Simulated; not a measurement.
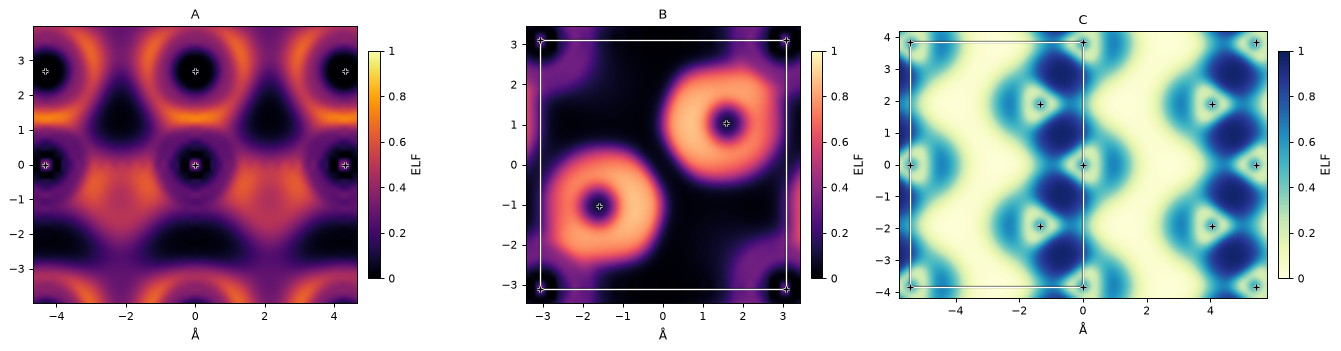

The ELF of 3 systems, each on a plane through atoms (crosses mark nuclei in the plane).

Computed with DFT, PBE, plane waves, PAW.

System 1: GaSb, the (100) plane of the conventional cell. Space group P6₃mc; started from the wurtzite prototype, which need not be the ambient phase; changed on purpose from its base cell (uniaxial z strain +2.5%).

```
Ga Sb
1.0
     4.32364    0.00000    0.00000
    -2.16182    3.74438    0.00000
     0.00000    0.00000    7.29796
Ga Sb
2 2
Direct
  0.33333 0.66667 0.00185
  0.66667 0.33333 0.50185
  0.33333 0.66667 0.37315
  0.66667 0.33333 0.87315
```

System 2: GeSe2, the (110) plane of the conventional cell. Space group P-3m1; started from the 1T (CdI2) bulk prototype, which need not be the ambient phase; not relaxed (largest force 0.3 eV/Å); computed pressure about 3 GPa in this cell.

```xyz
3
Lattice="3.5983 0.0000 0.0000 -1.7992 3.1162 0.0000 0.0000 0.0000 6.1462" Properties=species:S:1:pos:R:3 pbc="T T T"
Ge    0.0000    0.0000    0.0000
Se    0.0000    2.0775    1.4897
Se    1.7992    1.0387    4.6565
```

System 3: Si, the (110) plane of the conventional cell. Space group Fd-3m; started from the diamond prototype, which need not be the ambient phase; changed on purpose from its base cell (hydrostatic strain -0.5%); computed pressure about 3 GPa in this cell.

```
Si
1.0
     5.41702    0.00000    0.00000
     0.00000    5.41702    0.00000
     0.00000    0.00000    5.41702
Si
8
Direct
  0.50000 0.00000 0.00000
  0.00000 0.50000 0.00000
  0.00000 0.00000 0.50000
  0.50000 0.50000 0.50000
  0.75000 0.25000 0.25000
  0.25000 0.75000 0.25000
  0.25000 0.25000 0.75000
  0.75000 0.75000 0.75000
```

Question: Which map belongs to which system?

Answer: Panel A is system 1, GaSb: the plane holds Ga and Sb. Ga–Sb (2.71 Å): the ELF peaks at about 0.75 between the atoms. Panel B is system 2, GeSe2: the plane holds Ge and Se. Ge–Se (2.56 Å): the ELF is about 0.70 at the midpoint. Panel C is system 3, Si: the plane holds Si. Si–Si (2.35 Å): the ELF peaks at about 0.95 between the atoms; a covalent bond.

Cost: 3 timed runs behind this (PBE single point; inputs of 2 to 4 atoms) needed 1.1 to 14 s of wall time each, on 4 threads of Intel Xeon at 2.5 GHz (Skylake/Cascade Lake). Launch command: `dft run input.yaml --threads 4 --pin off --max-ram 4608MiB --backend cpu --events-out ev --progress --plain --runs-dir out`. The hosts were shared with other jobs. The program was a development build.
